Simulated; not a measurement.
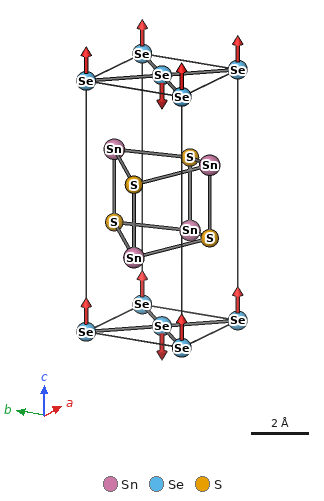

The lowest optical mode of solid SnSeS (a generated structure), space group P4/nmm (No. 129), at the zone centre. The red arrows give the relative displacements of the atoms. The picture is a ball-and-stick view of the cell of the calculation, seen from a free direction.

Computed with DFT PBE, scalar-relativistic, plane waves, PAW. Set-up: plane-wave cutoff 420 eV; k-point mesh 10 × 10 × 4; occupations fermi dirac; smearing width 0.15 eV; no spin polarisation.

The frequencies depend somewhat on the k-mesh and the smearing.

### Is the structure stable against all modes at this point?

No. This is the B₁g mode at 0.60i THz, the lowest optical level, Raman-active by symmetry. The Sn and S atoms stay at rest; all motion is along c; atoms of one kind move against one another, with no net shift of their sublattice; the S–Sn, Se–Se bond lengths don't change to first order, so for these it is a bending, tilting or sliding motion. The frequency is imaginary, so the structure is unstable against this distortion. Freezing in the drawn pattern lowers the space group from P4/nmm to Pmmn (No. 59).

The PBE phonon run behind this took 13 min (wall time) on one thread of Intel Xeon 6975P-C (Granite Rapids), with a peak memory of 1.7 GiB. Launch command: `dft run input.yaml --threads 1 --pin off --max-ram 2560MiB --backend cpu --events-out ev --progress --plain --runs-dir out`. The host was shared, so the time is rough. The program was a development build.
